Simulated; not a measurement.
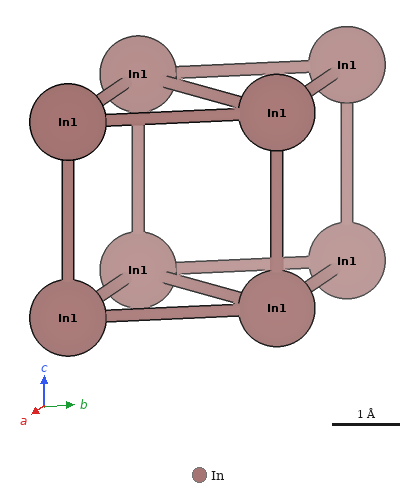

The input geometry (ball-and-stick view of the cell of the calculation, seen slightly off an axis; atoms are numbered from 1 in the order of the input). Near neighbours in the crystal (not all of them lie inside the picture): In has 8 In at 3.04 to 3.21 Å.

# Geometry relaxation of In

In (P6/mmm, 1 atom in the cell), computed with DFT, PBE, PAW with the program's default frozen-core files, scalar-relativistic, no spin polarisation.

Its volume is 0.95 times that of the source entry. It belongs to a series of runs on one base structure; here: shape and atoms relaxed at 0.95 of the volume. Figures and captions count atoms from 1; the log counts them from 0 in places.

Log
```
Engine: dft, x86_64-unknown-linux-gnu
Pseudopotentials: kind: paw
Pseudopotential: In, paw, valence charge 13, recommended cutoff 420 eV (normal), In.paw
Functional definition: PBE
  parameter kappa = 0.804
  parameter beta = 0.06672455060314922
  exchange = pbe_x(kappa = kappa, mu = beta*pi^2/3)
  correlation = pbe_c(beta = beta)
Crystal: 1 atoms, lattice volume = 27.101 Å³
Basis set: ecut = 420 eV, 527 PW (Γ), exchange–correlation on 48×48×48 points (8 copies of the dense FFT grid, shifted against one another)
Bands: 11, of which v1, the nominal top of the filled ones, is band 7 counted from 1 (6 counted from 0)
Symmetry: 24 space group operations
Space group: P6/mmm (ITA 191), of the structure as read, at distance tolerance 3.0e-5 Å
k-points: 216 of 3150
Non-local potential: In, projectors of the file, l = 0: 2, l = 1: 2, l = 2: 2, l = 3: 2
PAW form: soft (Blöchl's): semilocal exchange-correlation on the pseudo side does not see the compensation charge
PAW one-centre angular grid: In, 590 points (default); XC on 64 Gauss nodes
Initial density: superposition of atomic densities (neutral atoms: chi_scale 0, normalization atom), corrected by the library's trained network
Initial wavefunctions: pseudopotential atomic-orbital guess
Functional: x = pbe(κ = 0.804, μ = 0.2195149727645171), c = pbe(β = 0.06672455060314922)
SCF iter   1: F=—  HF=-5597.798264 eV  |F-HF|=—  |Δ(HF+E_count)|=         —  Δρ=1.17e-3  dr2=4.77e-4  ethr=1.77e-3  ⟨swp⟩=5.0  Hψ=13903  notcnv=0
preconditioner: auto → none  [metal: Δε(μ)=0.013 eV  Ē_g=19.632 eV  σ=0.100 eV  W_gap=0.03  n_scr=8 (ndim 8)  ℏωp=25.7 eV  f_vac=0.000  D(μ)=0.55/eV (n_scr^D=0)  sad-step TF]
SCF iter   2: F=—  HF=-5597.797763 eV  |F-HF|=—  |Δ(HF+E_count)|=   5.02e-4  Δρ=6.97e-4  dr2=2.09e-4  ethr=3.67e-6  ⟨swp⟩=2.5  Hψ=5261  notcnv=0
SCF iter   3: F=—  HF=-5597.797746 eV  |F-HF|=—  |Δ(HF+E_count)|=   1.68e-5  Δρ=5.38e-4  dr2=5.52e-5  ethr=1.61e-6  ⟨swp⟩=2.1  Hψ=3709  notcnv=0
SCF iter   4: F=—  HF=-5597.797719 eV  |F-HF|=—  |Δ(HF+E_count)|=   2.71e-5  Δρ=1.38e-4  dr2=3.24e-6  ethr=4.24e-7  ⟨swp⟩=2.0  Hψ=3429  notcnv=0
iter 5 did not close the SCF: its close was put off for the readings that it lacked (scf_convergence_deferred on its scf_iter line)
SCF iter   5: F=-5597.797717 eV  HF=-5597.797717 eV  |F-HF|=2.10e-8  |Δ(HF+E_count)|=   1.72e-6  Δρ=9.00e-6  dr2=1.03e-8  ethr=2.49e-8  ⟨swp⟩=2.0  Hψ=3429  notcnv=0
SCF iter   6: F=-5597.797717 eV  HF=-5597.797717 eV  |F-HF|=5.20e-9  |Δ(HF+E_count)|=   2.88e-8  Δρ=5.51e-6  dr2=4.66e-9  ethr=7.89e-11  ⟨swp⟩=5.4  Hψ=12646  notcnv=0
SCF 1 converged in 6 iterations: F = -5597.797717 eV  dr2 = 4.66e-9
  greatest PAW one-centre occupation: 0.981 electrons in one spin orbital (limit 2), on the In atom at site 0 (counted from 0), in its partial waves of l = 2
relax step   1: F+E_penalty+E_count = -5597.79771694 eV  Δ(F+E_penalty+E_count) = +0.000e0 eV  max|allowed force component| = 0.000e0 eV/Å  Δτ_max = 0.0000 Å  P = +1.825 GPa  Ω = 27.101 Å³  fix = [volume]  reactions: volume +1.825 GPa  (6 SCF iters, dr2 threshold 1.00e-7 eV, accepted)
Initial density: handed on by an earlier stage of this run
Initial wavefunctions: those handed on with the density
iter 1 solved again at ethr=3.58e-9 eV; its pass at ethr=3.10e-3 eV (dr2=4.65e-7 eV) is discarded
SCF iter   1: F=—  HF=-5597.797725 eV  |F-HF|=—  |Δ(HF+E_count)|=         —  Δρ=4.23e-5  dr2=8.78e-7  ethr=3.58e-9  ⟨swp⟩=3.5  Hψ=20316  notcnv=0
preconditioner: auto → none  [metal: Δε(μ)=0.013 eV  Ē_g=19.630 eV  σ=0.100 eV  W_gap=0.03  n_scr=8 (ndim 8)  ℏωp=25.7 eV  f_vac=0.000  D(μ)=0.55/eV (n_scr^D=0)]
SCF iter   2: F=—  HF=-5597.797724 eV  |F-HF|=—  |Δ(HF+E_count)|=   3.02e-7  Δρ=1.41e-5  dr2=8.38e-8  ethr=3.58e-9  ⟨swp⟩=2.0  Hψ=2901  notcnv=0
SCF iter   3: F=-5597.797724 eV  HF=-5597.797724 eV  |F-HF|=1.20e-10  |Δ(HF+E_count)|=   1.84e-8  Δρ=2.55e-6  dr2=7.60e-10  ethr=1.07e-10  ⟨swp⟩=7.2  Hψ=10841  notcnv=0
SCF 2 converged in 3 iterations: F = -5597.797724 eV  dr2 = 7.60e-10
relax step   2: F+E_penalty+E_count = -5597.79772435 eV  Δ(F+E_penalty+E_count) = -7.412e-6 eV  max|allowed force component| = 0.000e0 eV/Å  Δτ_max = 0.0000 Å  P = +1.822 GPa  Ω = 27.101 Å³  energy of the carried Pulay correction = -1.263e-7 eV  fix = [volume]  reactions: volume +1.822 GPa  (3 SCF iters, dr2 threshold 1.40e-8 eV, accepted)
Initial wavefunctions: pseudopotential atomic-orbital guess (no wavefunctions were taken with the density)
iter 1 solved again at ethr=5.78e-8 eV; its pass at ethr=3.10e-3 eV (dr2=7.52e-6 eV) is discarded
SCF iter   1: F=—  HF=-5597.797725 eV  |F-HF|=—  |Δ(HF+E_count)|=         —  Δρ=2.73e-6  dr2=9.03e-10  ethr=5.78e-8  ⟨swp⟩=3.4  Hψ=20540  notcnv=0
eigensolver tolerance schedule: the retry pair's looser diagonalisation over-reported the residual by 8318.90 of it (diagonalisation noise at 0.18 of the residual, at the tolerance the schedule requests for it); recorded, not acted on — ethr = c·dr2/N_el stays at c = 1.0e-1
preconditioner: auto → none  [metal: Δε(μ)=0.012 eV  Ē_g=19.630 eV  σ=0.100 eV  W_gap=0.03  n_scr=8 (ndim 8)  ℏωp=25.7 eV  f_vac=0.000  D(μ)=0.55/eV (n_scr^D=0)]
SCF iter   2: F=—  HF=-5597.797724 eV  |F-HF|=—  |Δ(HF+E_count)|=   5.02e-7  Δρ=1.23e-6  dr2=1.71e-10  ethr=6.95e-12  ⟨swp⟩=2.5  Hψ=4226  notcnv=0
SCF iter   3: F=—  HF=-5597.797724 eV  |F-HF|=—  |Δ(HF+E_count)|=  5.09e-11  Δρ=4.49e-7  dr2=2.44e-11  ethr=1.32e-12  ⟨swp⟩=2.0  Hψ=3756  notcnv=0
SCF iter   4: F=-5597.797724 eV  HF=-5597.797724 eV  |F-HF|=9.09e-13  |Δ(HF+E_count)|=  1.09e-11  Δρ=3.83e-8  dr2=2.16e-13  ethr=1.00e-12  ⟨swp⟩=5.6  Hψ=9530  notcnv=0
SCF 3 converged in 4 iterations: F = -5597.797724 eV  dr2 = 2.16e-13
relax step   3: F+E_penalty+E_count = -5597.79772428 eV  Δ(F+E_penalty+E_count) = +7.346e-8 eV  max|allowed force component| = 0.000e0 eV/Å  Δτ_max = 0.0000 Å  P = +1.822 GPa  Ω = 27.101 Å³  fix = [volume]  reactions: volume +1.822 GPa  stress off target by 2.24e-2 GPa on what of the cell is left free  SCF on the basis re-selected at this cell (its energy is not comparable with the rows above)  (4 SCF iters)
```

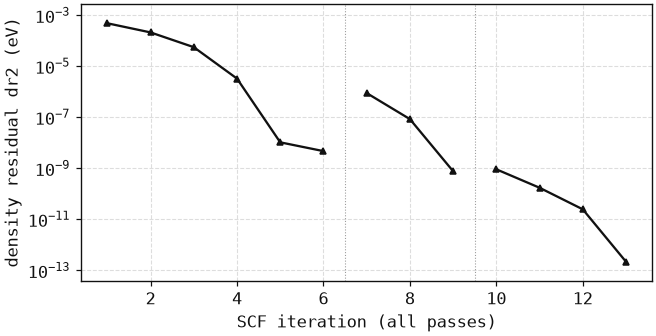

Convergence of the self-consistent field: density residual dr2 against the SCF iteration. The dotted lines part the SCF passes of the relaxation: geometry steps, rejected trials and re-solves on a re-selected basis. The passes take 6, 3 and 4 iterations.

```
basis re-selected at this cell: Δ(F+E_penalty+E_count) = +7.346e-8 eV, ΔP = +0.000 GPa vs the last step (what re-selecting the basis moved, of the pressure what is left beyond the Pulay correction that the steps carried, after the strain that the cell walked since its last selection, with what the two solves' SCF thresholds leave and, on support functions, any second-order correction that the steps lacked; it is no measure of the basis error at this ecutwfc). This SCF's stress stands 2.24e-2 GPa from its target on what of the cell is left free (relax.cell.stress_tol is 4.00e-2 GPa) and its largest allowed force component is 0.00e0 eV/Å (relax.f_tol is 5.00e-3 eV/Å): within both
SCF converged after 4 iterations
Free energy (F): -5597.797724 eV
Harris-Foulkes:  -5597.797724 eV  (|F-HF|=9.09e-13)
Internal energy: -5597.779526 eV  (E = F + TS)
E sigma→0 (E₀):  -5597.788625 eV
Entropy (-TS):   -0.018198 eV (-18.198 meV/atom)
Fermi energy:    9.677160 eV
--- Per-component energies (eV) ---
  E_band       = -30.814193
  E_kinetic    = 241.615815
  E_local      = -1117.755887  (includes V_loc(G=0)·N_el)
  E_nonlocal   = 366.017828
  E_hartree    = 439.326168
  E_xc         = -215.924574
  E_vxc        = -99.926793  (∫ρ·V_xc dr)
  E_paw        = -4152.401690  (= ΣΔE_a)
  E_vpaw       = -299.417535  (= ΣTr[D̂ρ^β])
  E_aug_tail   = 0.000026  (compensation charges beyond the density's cutoff)
  E_ewald      = -1158.657213
  E_smearing   = -0.018198  (= −TS)
  E_closure    = 0.000000  (closes the sum)
  Σ components = -5597.797724   (vs F -5597.797724, Δ=0.00e0)
--- Forces (eV/Å), atoms counted from 1 ---
  atom   1  In     0.00000000    -0.00000000     0.00000000
  max |Σ_I F_I| component: 1.64e-32 eV/Å
--- Stress (GPa, compression-positive) ---
        1.833712      -0.000000       0.000000
       -0.000000       1.833712       0.000000
        0.000000       0.000000       1.800050
  P = ⅓ Tr σ = 1.8225 GPa (18.225 kbar)
--- Band table (eV; the first three rows and the last of 216) ---
  k-point 0: bands = ["-5.3254", "-4.9677", "-4.9677", "-4.6097", "-4.6097", "0.3479", "16.7884", "19.2762", "19.2762", "20.1963", "21.4336"]
  k-point 1: bands = ["-5.3001", "-4.9660", "-4.9660", "-4.6197", "-4.6197", "0.4350", "15.6431", "19.3891", "19.3891", "21.3956", "21.5054"]
  k-point 2: bands = ["-5.2294", "-4.9615", "-4.9615", "-4.6477", "-4.6477", "0.6980", "13.7157", "19.7217", "19.7217", "21.7184", "23.1604"]
  k-point 215: bands = ["-5.0082", "-5.0082", "-4.7887", "-4.7887", "-4.4584", "10.3842", "10.6367", "11.2635", "11.2635", "15.2188", "15.2188"]
--- Relaxed structure (2 steps of the walk, 2 accepted, 1 SCFs on fresh bases) ---
  F+E_penalty+E_count = -5597.79772428 eV   max|allowed force component| = 0.000e0 eV/Å   (the final SCF, on the basis selected at the relaxed cell)
  cell:  # Å, volume = 27.1010 Å³
    - [3.2073413872216165, 0.0, 0.0]
    - [-1.6036706936108083, 2.7776391199431423, 0.0]
    - [0.0, 0.0, 3.0420314029737785]
  atoms:
    - { symbol: In, position: [0.0, 0.0, 0.0] }
```

File rho_z.tsv
```
# z_ang	rho[e/angstrom^3]
# format = dft-planar-average/11
# lattice	3.207341387	0.000000000	0.000000000
# lattice	-1.603670694	2.777639120	0.000000000
# lattice	0.000000000	0.000000000	3.042031403
# sites	1
# site	49	0.000000000	0.000000000	0.000000000
0.000000	1.327466e0
0.126751	1.256125e0
0.253503	1.068437e0
0.380254	8.256771e-1
0.507005	5.896803e-1
0.633757	4.002643e-1
0.760508	2.701006e-1
0.887259	1.904328e-1
1.014010	1.436372e-1
1.140762	1.155335e-1
1.267513	9.886975e-2
1.394264	9.009411e-2
1.521016	8.733831e-2
1.647767	9.009411e-2
1.774518	9.886975e-2
1.901270	1.155335e-1
2.028021	1.436372e-1
2.154772	1.904328e-1
2.281524	2.701006e-1
2.408275	4.002643e-1
2.535026	5.896803e-1
2.661777	8.256771e-1
2.788529	1.068437e0
2.915280	1.256125e0
```

File v_z.tsv
```
# z_ang	v_es[eV]	v_tot[eV]
# format = dft-planar-average/11
# xc	pbe
# density_cutoff_ev	1680
# datasets	In=:simpson_from_first_knot:soft
# lattice	3.207341387	0.000000000	0.000000000
# lattice	-1.603670694	2.777639120	0.000000000
# lattice	0.000000000	0.000000000	3.042031403
# sites	1
# site	49	0.000000000	0.000000000	0.000000000
0.000000	-3.236940e0	-1.697344e1
0.126751	-2.975885e0	-1.657189e1
0.253503	-2.176224e0	-1.535356e1
0.380254	-8.190096e-1	-1.331505e1
0.507005	1.048364e0	-1.054885e1
0.633757	3.285141e0	-7.283667e0
0.760508	5.653145e0	-3.904368e0
0.887259	7.826688e0	-8.871937e-1
1.014010	9.474376e0	1.394650e0
1.140762	1.053869e1	2.898669e0
1.267513	1.121945e1	3.815062e0
1.394264	1.161121e1	4.285260e0
1.521016	1.173873e1	4.426151e0
1.647767	1.161121e1	4.285260e0
1.774518	1.121945e1	3.815062e0
1.901270	1.053869e1	2.898669e0
2.028021	9.474376e0	1.394650e0
2.154772	7.826688e0	-8.871937e-1
2.281524	5.653145e0	-3.904368e0
2.408275	3.285141e0	-7.283667e0
2.535026	1.048364e0	-1.054885e1
2.661777	-8.190096e-1	-1.331505e1
2.788529	-2.176224e0	-1.535356e1
2.915280	-2.975885e0	-1.657189e1
```

Trajectory as extended XYZ (Å, eV, eV/Å), 3 frames, from step=1 to step=3
```
1
Lattice="3.2064 0.0000 0.0000 -1.6032 2.7768 0.0000 0.0000 0.0000 3.0439" Properties=species:S:1:pos:R:3:forces:R:3 step=1 energy=-5597.79772 pressure_GPa=1.82
In    0.0000    0.0000    0.0000    0.0000   0.0000   0.0000
1
Lattice="3.2073 0.0000 0.0000 -1.6037 2.7776 0.0000 0.0000 0.0000 3.0420" Properties=species:S:1:pos:R:3:forces:R:3 step=2 energy=-5597.79772 pressure_GPa=1.82
In    0.0000    0.0000    0.0000    0.0000   0.0000   0.0000
1
Lattice="3.2073 0.0000 0.0000 -1.6037 2.7776 0.0000 0.0000 0.0000 3.0420" Properties=species:S:1:pos:R:3:forces:R:3 step=3 energy=-5597.79772 pressure_GPa=1.82
In    0.0000    0.0000    0.0000    0.0000   0.0000   0.0000
```

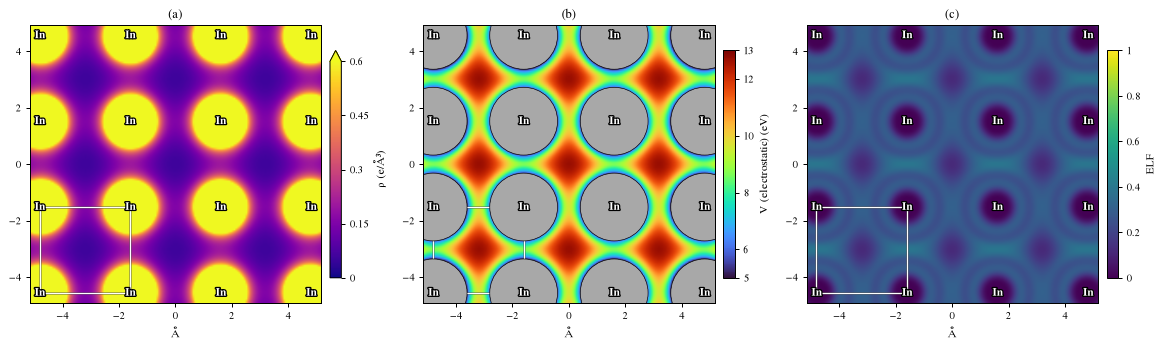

(a) valence charge density (pseudo); (b) electrostatic potential energy of an electron; (c) ELF on the (100) plane of the conventional cell. Grey discs, where drawn, cover atomic cores. The section cuts through In sites. In–In (3.04 Å): the density is about 0.2 e/Å³ at the midpoint; the ELF is about 0.40 at the midpoint, which marks metallic bonding. In–In (3.21 Å): ρ at the midpoint is about 0.16 e/Å³; the ELF is about 0.30 at the midpoint; no localised pair between them. Away from the nuclei the density in this plane falls to 0.06 e/Å³ at its lowest. Outside the cores the potential energy rises away from the atoms and is highest about 2.2 Å from the nearest atoms; outside the discs it spans about 7 eV, and its zero is arbitrary. In a PAW calculation such maps are meaningful between the atoms, not at the nuclei.

The run was set up as follows.

Input file
```yaml
crystal:
  lattice:
    - [3.2063617796, 0.0, 0.0]
    - [-1.6031808898, 2.7767907548, 0.0]
    - [0.0, 0.0, 3.0438904898]
  atoms:
    - { symbol: In, position: [0.0, 0.0, 0.0] }
kpoints:
  mp_grid: { grid: [15, 15, 14] }
scf:
  occupations: { method: fermi_dirac, width: 0.1 }
hamiltonian:
  xc: pbe
  pseudopotentials: { kind: paw }
output:
  forces: true
  stress: true
  write_density: true
  write_potential: true
  elf: true
  volumetric_format: npy
relax:
  f_tol: 0.005
  max_steps: 30
  cell: { stress_tol: 0.04, fix: [volume] }
```

Launched with:
```bash
dft run input.yaml --threads 1 --pin off --max-ram 2048MiB --backend cpu --events-out ev --progress --plain --runs-dir out
```

Key numbers

| quantity | value |
| --- | --- |
| outcome | converged |
| space group (tolerance 0.01 Å) | P6/mmm (191) |
| electrons treated | 13 |
| free energy | −5597.7977 eV |
| Fermi energy | 9.677 eV |
| pressure | 1.82 GPa |
| final volume | 27.10 Å³ |
| largest force (length of the vector) at the end | under 0.001 eV/Å |
| final cell | a = 3.207 Å, b = 3.207 Å, c = 3.042 Å, α = 90.00°, β = 90.00°, γ = 120.00° |
| hardware | 1 thread of Intel Xeon (Sapphire Rapids), 64 GiB of memory available, shared host |
| wall time | 6.7 s |
| peak memory | 0.43 GiB |
